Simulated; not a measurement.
GW calculation, with input and output: Li₃As

Li₃As (Fm-3m, 4 atoms in the cell), computed with G0W0 on PBE, plane waves, PAW, no spin polarisation.

The structure was built on a prototype by a generator. The geometry comes from this level: r2SCAN. It belongs to a series of runs on one base structure; here: k mesh. Figures and captions count atoms from 1; the log counts them from 0 in places.

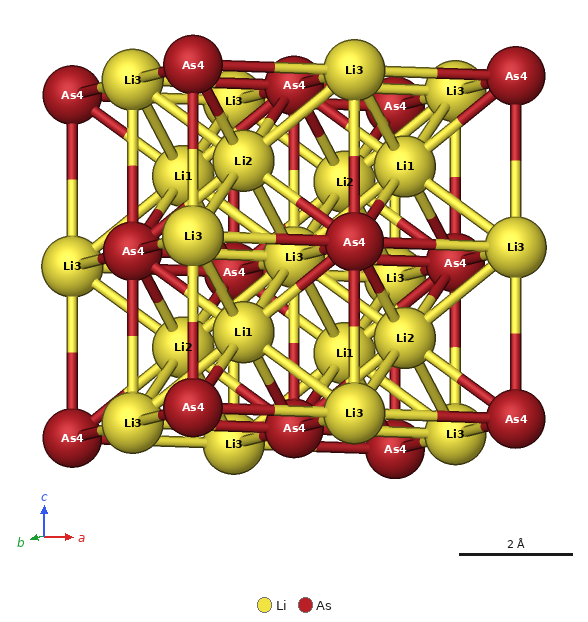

Fig. 1: The structure as given in the input (ball-and-stick view of the cell 4 times as large as that of the calculation, set on its symmetry axes, seen at an oblique angle; atoms are numbered from 1 in the order of the input). Near neighbours in the crystal (not all of them lie inside the picture): Li has 4 As at 2.64 Å and 4 Li at 2.64 Å; Li has 6 As at 3.05 Å and 8 Li at 2.64 Å; As has 14 Li at 2.64 to 3.05 Å.

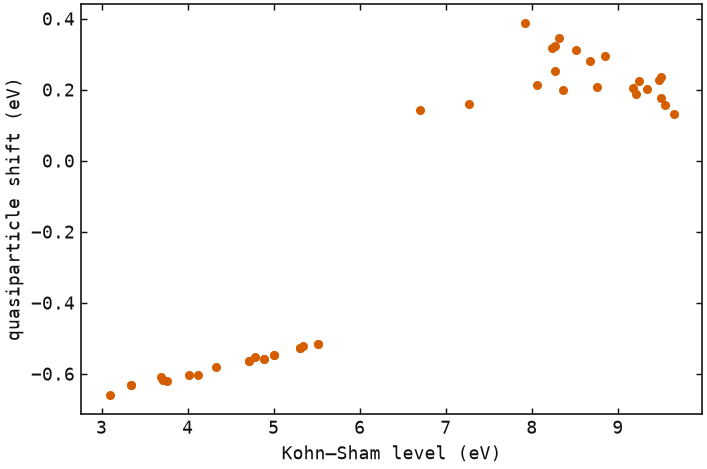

Fig. 2: Quasiparticle corrections (linearised) against the Kohn–Sham levels, for the bands and k-points computed. On this mesh the gap goes from 1.18 to 1.84 eV.

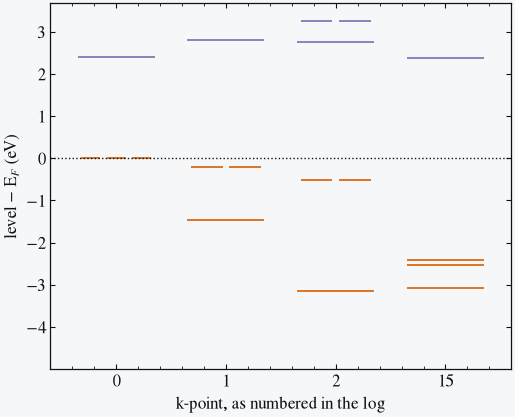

Fig. 3: Kohn–Sham levels near the Fermi level (dotted) at the few k-points that the log prints; levels within 0.02 eV of each other stand side by side. Among these points the highest filled and lowest empty levels are 2.37 eV apart; the gap on the full mesh, 1.18 eV, has an edge at a point that isn't printed.

These pictures come from the run below.

## Input
```yaml
crystal:
  lattice:
    - [0.0, 3.0538566306, 3.0538566306]
    - [3.0538566306, 0.0, 3.0538566306]
    - [3.0538566306, 3.0538566306, 0.0]
  atoms:
    - { symbol: Li, position: [0.25, 0.25, 0.25] }
    - { symbol: Li, position: [0.75, 0.75, 0.75] }
    - { symbol: Li, position: [0.5, 0.5, 0.5] }
    - { symbol: As, position: [0.0, 0.0, 0.0] }
kpoints:
  mp_grid: { grid: [6, 6, 6] }
hamiltonian:
  xc: pbe
scf:
  occupations: { method: fixed }
gw:
  n_empty_bands: 92
  ecut_chi: 80
  qp_bands: [v2, c2]
  qp_kpoints: band_edges
  screening: { model: contour_deformation }
```

Run as:
```bash
dft run input.yaml --threads 2 --pin off --max-ram 3686MiB --backend cpu --events-out ev --progress --plain --runs-dir out
```

## The program's output
```
Engine: dft, aarch64-unknown-linux-gnu
Pseudopotentials: kind: paw
Pseudopotential: Li, paw, valence charge 3, recommended cutoff 420 eV (normal), Li.paw
Pseudopotential: As, paw, valence charge 15, recommended cutoff 420 eV (normal), As.paw
Functional definition: PBE
  parameter kappa = 0.804
  parameter beta = 0.06672455060314922
  exchange = pbe_x(kappa = kappa, mu = beta*pi^2/3)
  correlation = pbe_c(beta = beta)
Crystal: 4 atoms, lattice volume = 56.961 Å³
Basis set: ecut = 420 eV, 1139 PW (Γ)
Bands: 16, of which v1, the nominal top of the filled ones, is band 12 counted from 1 (11 counted from 0)
Symmetry: 48 space group operations
Space group: Fm-3m (ITA 225), of the structure as read, at distance tolerance 3.8e-5 Å
k-points: 16 of 216
Non-local potential: Li, projectors of the file, l = 0: 3, l = 1: 2, l = 2: 1
Non-local potential: As, projectors of the file, l = 0: 2, l = 1: 2, l = 2: 3, l = 3: 1
PAW form: soft (Blöchl's): semilocal exchange-correlation on the pseudo side does not see the compensation charge
PAW one-centre angular grid: Li, 110 points (default); XC on 64 Gauss nodes
PAW one-centre angular grid: As, 590 points (default); XC on 64 Gauss nodes
Initial density: superposition of atomic densities (neutral atoms: chi_scale 0, normalization atom), corrected by the library's trained network
Initial wavefunctions: pseudopotential atomic-orbital guess
Functional: x = pbe(κ = 0.804, μ = 0.2195149727645171), c = pbe(β = 0.06672455060314922)
SCF iter   1: F=—  HF=-5472.990884 eV  |F-HF|=—  |Δ(HF+E_count)|=         —  Δρ=2.15e-3  dr2=5.93e-3  ethr=1.77e-3  ⟨swp⟩=3.6  Hψ=1006  notcnv=0  defer=19
preconditioner: auto → none  [insulator: Δε(μ)=1.133 eV  Ē_g=8.388 eV  n_scr=14 (ndim 8)  ℏωp=13.9 eV  f_vac=0.000  ε∞_Penn≈3.8]
SCF iter   2: F=—  HF=-5472.988237 eV  |F-HF|=—  |Δ(HF+E_count)|=   2.65e-3  Δρ=5.75e-4  dr2=2.08e-4  ethr=2.47e-5  ⟨swp⟩=2.0  Hψ=444  notcnv=0  defer=27
SCF iter   3: F=—  HF=-5472.988214 eV  |F-HF|=—  |Δ(HF+E_count)|=   2.26e-5  Δρ=2.38e-4  dr2=1.54e-5  ethr=8.65e-7  ⟨swp⟩=2.1  Hψ=396  notcnv=0  defer=24
SCF iter   4: F=—  HF=-5472.988218 eV  |F-HF|=—  |Δ(HF+E_count)|=   3.44e-6  Δρ=6.12e-5  dr2=1.48e-6  ethr=6.40e-8  ⟨swp⟩=1.9  Hψ=301  notcnv=0
iter 5 did not close the SCF: its close was put off for the readings that it lacked (scf_convergence_deferred on its scf_iter line)
SCF iter   5: F=-5472.988218 eV  HF=-5472.988218 eV  |F-HF|=2.13e-10  |Δ(HF+E_count)|=   4.72e-7  Δρ=3.03e-6  dr2=3.62e-9  ethr=6.17e-9  ⟨swp⟩=2.0  Hψ=304  notcnv=0
SCF iter   6: F=-5472.988218 eV  HF=-5472.988218 eV  |F-HF|=8.66e-10  |Δ(HF+E_count)|=   1.09e-9  Δρ=1.18e-6  dr2=1.03e-9  ethr=1.51e-11  ⟨swp⟩=2.9  Hψ=1061  notcnv=0
SCF 1 converged in 6 iterations: F = -5472.988218 eV  dr2 = 1.03e-9
  greatest PAW one-centre occupation: 1.000 electrons in one spin orbital (limit 2), on the Li atom at site 1 (counted from 0), in its partial waves of l = 0
NSCF: frozen V_eff on 16 k-points
G₀W₀ screening: q 1/16
G₀W₀ screening: q 2/16 (q-point 6)
G₀W₀ screening: q 3/16 (q-point 7)
G₀W₀ screening: q 4/16 (q-point 8)
G₀W₀ screening: q 5/16 (q-point 11)
G₀W₀ screening: q 6/16 (q-point 14)
G₀W₀ screening: q 7/16 (q-point 15)
G₀W₀ screening: q 8/16 (q-point 9)
G₀W₀ screening: q 9/16 (q-point 12)
G₀W₀ screening: q 10/16 (q-point 16)
G₀W₀ screening: q 11/16 (q-point 2)
G₀W₀ screening: q 12/16 (q-point 3)
G₀W₀ screening: q 13/16 (q-point 5)
G₀W₀ screening: q 14/16 (q-point 10)
G₀W₀ screening: q 15/16 (q-point 4)
G₀W₀ screening: q 16/16 (q-point 13)
G₀W₀ self-energy: k 1/11
G₀W₀ self-energy: k 2/11
G₀W₀ self-energy: k 3/11
G₀W₀ self-energy: k 4/11
G₀W₀ self-energy: k 5/11
G₀W₀ self-energy: k 6/11
G₀W₀ self-energy: k 7/11
G₀W₀ self-energy: k 8/11
G₀W₀ self-energy: k 9/11
G₀W₀ self-energy: k 10/11
G₀W₀ self-energy: k 11/11
NSCF: frozen V_eff on 1 k-points
NSCF: frozen V_eff on 1 k-points
SCF converged after 6 iterations
Free energy (F): -5472.988218 eV
Harris-Foulkes:  -5472.988218 eV  (|F-HF|=8.66e-10)
Internal energy: -5472.988218 eV  (E = F + TS)
E sigma→0 (E₀):  -5472.988218 eV
Fermi energy:    5.513375 eV
--- Per-component energies (eV) ---
  E_band       = -516.828323
  E_kinetic    = 171.077101
  E_local      = -2327.103674  (includes V_loc(G=0)·N_el)
  E_nonlocal   = -769.687951
  E_hartree    = 1169.555952
  E_xc         = -112.796958
  E_vxc        = -122.710059  (∫ρ·V_xc dr)
  E_paw        = -1899.128802  (= ΣΔE_a)
  E_vpaw       = 192.485771  (= ΣTr[D̂ρ^β])
  E_aug_tail   = 0.000068  (compensation charges beyond the density's cutoff)
  E_ewald      = -1704.903954
  E_smearing   = -0.000000  (= −TS)
  E_closure    = -0.000000  (closes the sum)
  Σ components = -5472.988218   (vs F -5472.988218, Δ=0.00e0)
--- Band table (eV; the first three rows and the last of 16) ---
  k-point 0: bands = ["-41.0886", "-40.0661", "-40.0468", "-28.7092", "-28.7092", "-28.7092", "-28.7046", "-28.7046", "-4.7870", "5.5134", "5.5134", "5.5134", "7.9151", "9.2412", "9.2412", "9.2412"]
  k-point 1: bands = ["-41.0883", "-40.0650", "-40.0481", "-28.7091", "-28.7091", "-28.7091", "-28.7045", "-28.7045", "-4.6599", "4.0473", "5.3015", "5.3015", "8.3124", "9.5024", "9.5024", "10.3944"]
  k-point 2: bands = ["-41.0876", "-40.0616", "-40.0518", "-28.7090", "-28.7090", "-28.7088", "-28.7045", "-28.7045", "-4.3678", "2.3765", "5.0025", "5.0025", "8.2674", "8.7632", "8.7632", "12.0080"]
  k-point 15: bands = ["-41.0868", "-40.0587", "-40.0552", "-28.7088", "-28.7086", "-28.7085", "-28.7047", "-28.7043", "-3.9583", "2.4448", "2.9916", "3.1097", "7.8877", "10.6508", "10.7411", "13.0588"]
--- G₀W₀: contour deformation, 7 samples at zero and on the imaginary axis and 2 off it, 216 q-points, 92 empty bands' worth ---
  eigenvalues of the whole cell's RPA ε∞ on this k-mesh (on a slab, of 1 + 4πα/V) = 8.4460, 8.4460, 8.4460; static W/v taken at q = 0 is 0.118400
  bands read: the sum over 104 bands ends inside a degenerate multiplet in 2 slots, whose members it reads at an even weight; the widest, k=0: bands 104 to 106 (counted from 1) at 1/3 each
  gw.qp_kpoints: band_edges: 11 of 16 stored k-points solved, in 1 pass; an edge of the gap read off the rows below is read off those points alone
    valence top: of the k-points left out ik 5 came nearest to being solved in a further pass, in band 12 (counted from 1, as in the quasiparticle table): it holds the edge there only if its correction is more favourable than any solved in that band by at least 1.034 eV; those differ by 0.109 eV
    conduction bottom: of the k-points left out ik 10 came nearest to being solved in a further pass, in band 13 (counted from 1, as in the quasiparticle table): it holds the edge there only if its correction is more favourable than any solved in that band by at least 0.617 eV; those differ by 0.242 eV
    ik  band        ε_KS         Σx   Σc(E_QP)       V_xc       Z   E_QP_lin       E_QP  E_QP is
     0    11      5.5134   -14.5079     1.1912   -12.8024  0.7625     4.9958     4.9990  root
     0    12      5.5134   -14.5079     1.1912   -12.8024  0.7625     4.9958     4.9990  root
     0    13      7.9151    -7.7201    -3.8310   -11.9363  0.7656     8.3024     8.3002  root
     0    14      9.2412    -4.5567    -3.8786    -8.6588  0.7703     9.4655     9.4647  root
     1    11      5.3015   -14.2756     1.2266   -12.5254  0.7610     4.7745     4.7780  root
     1    12      5.3015   -14.2756     1.2266   -12.5254  0.7610     4.7745     4.7780  root
     1    13      8.3124    -6.6724    -3.8821   -10.8978  0.7659     8.6576     8.6557  root
     1    14      9.5024    -4.6946    -4.0200    -8.9499  0.7632     9.7387     9.7377  root
     2    11      5.0025   -14.1909     1.3352   -12.3113  0.7582     4.4540     4.4581  root
     2    12      5.0025   -14.1909     1.3352   -12.3113  0.7582     4.4540     4.4581  root
     2    13      8.2674    -6.1689    -3.9037   -10.3930  0.7673     8.5894     8.5878  root
     2    14      8.7632    -4.3093    -3.9194    -8.4346  0.7667     8.9698     8.9691  root
     3    11      4.8922   -14.2349     1.3908   -12.2893  0.7570     4.3331     4.3374  root
     3    12      4.8922   -14.2349     1.3908   -12.2893  0.7570     4.3331     4.3374  root
     3    13      8.2293    -6.1179    -3.9114   -10.3447  0.7675     8.5463     8.5447  root
     3    14      8.3592    -4.2639    -3.8042    -8.2658  0.7705     8.5575     8.5569  root
     4    11      4.7083   -13.7163     1.3989   -11.7587  0.7549     4.1449     4.1495  root
     4    12      4.7083   -13.7163     1.3989   -11.7587  0.7549     4.1449     4.1495  root
     4    13      8.8478    -6.4245    -3.9894   -10.7062  0.7579     9.1417     9.1401  root
     4    14      9.3442    -4.7428    -3.9173    -8.8621  0.7683     9.5468     9.5462  root
     6    11      4.0119   -13.7895     1.6752   -11.5177  0.7450     3.4088     3.4153  root
     6    12      4.3313   -13.6793     1.5411   -11.5616  0.7503     3.7493     3.7547  root
     6    13      8.0642    -5.1035    -3.7853    -9.1008  0.7693     8.2768     8.2761  root
     6    14      9.4821    -4.8015    -4.0952    -9.1238  0.7562     9.7102     9.7092  root
     7    11      3.7654   -13.7051     1.8068   -11.2845  0.7404     3.1441     3.1516  root
     7    12      4.7811   -13.9494     1.3727   -12.0273  0.7561     4.2273     4.2317  root
     7    13      8.2656    -5.1924    -3.8650    -9.3087  0.7685     8.5179     8.5169  root
     7    14      9.1706    -4.4992    -4.0341    -8.7373  0.7598     9.3755     9.3746  root
     8    11      4.1250   -13.5766     1.6411   -11.3387  0.7465     3.5220     3.5282  root
     8    12      5.3404   -14.4681     1.2225   -12.7282  0.7614     4.8196     4.8230  root
     8    13      8.5137    -5.5957    -3.9558    -9.8608  0.7663     8.8245     8.8229  root
     8    14      9.5053    -3.8108    -4.2530    -8.2408  0.7518     9.6828     9.6822  root
     9    11      3.7101   -13.5086     1.8317   -11.0664  0.7396     3.0921     3.0997  root
     9    12      3.7101   -13.5086     1.8317   -11.0664  0.7396     3.0921     3.0997  root
     9    13      7.2651    -5.3874    -3.5596    -9.1072  0.7714     7.4256     7.4253  root
     9    14      9.5480    -5.1538    -3.9831    -9.2919  0.7644     9.7034     9.7030  root
    12    11      3.3386   -13.5174     2.0074   -10.8864  0.7325     2.7061     2.7150  root
    12    12      3.3386   -13.5174     2.0074   -10.8864  0.7325     2.7061     2.7150  root
    12    13      6.6962    -5.7344    -3.3778    -9.2550  0.7733     6.8392     6.8389  root
    12    14      9.6484    -5.3753    -4.0122    -9.5174  0.7624     9.7787     9.7784  root
    14    11      3.0920   -13.8609     2.1921   -11.0192  0.7252     2.4319     2.4424  root
    14    12      3.6954   -13.3931     1.7681   -11.0236  0.7402     3.0869     3.0941  root
    14    13      8.6760    -4.6923    -4.1447    -9.1155  0.7618     8.9559     8.9545  root
    14    14      9.2071    -6.2708    -3.9066   -10.3635  0.7542     9.3939     9.3932  root
```

## Summary

- outcome: converged
- space group (tolerance 0.01 Å): Fm-3m (225)
- electrons treated: 24
- free energy: −5472.9882 eV
- Fermi energy: 5.513 eV
- gap on the k-point mesh: 1.18 eV
- quasiparticle gap on the mesh: 1.84 eV
- hardware: 2 threads of Arm Neoverse V2, 256 GiB of memory available, shared host
- wall time: 37 s (CPU time 72 s)
- peak memory: 0.36 GiB

The GW levels are not extrapolated in basis or mesh.
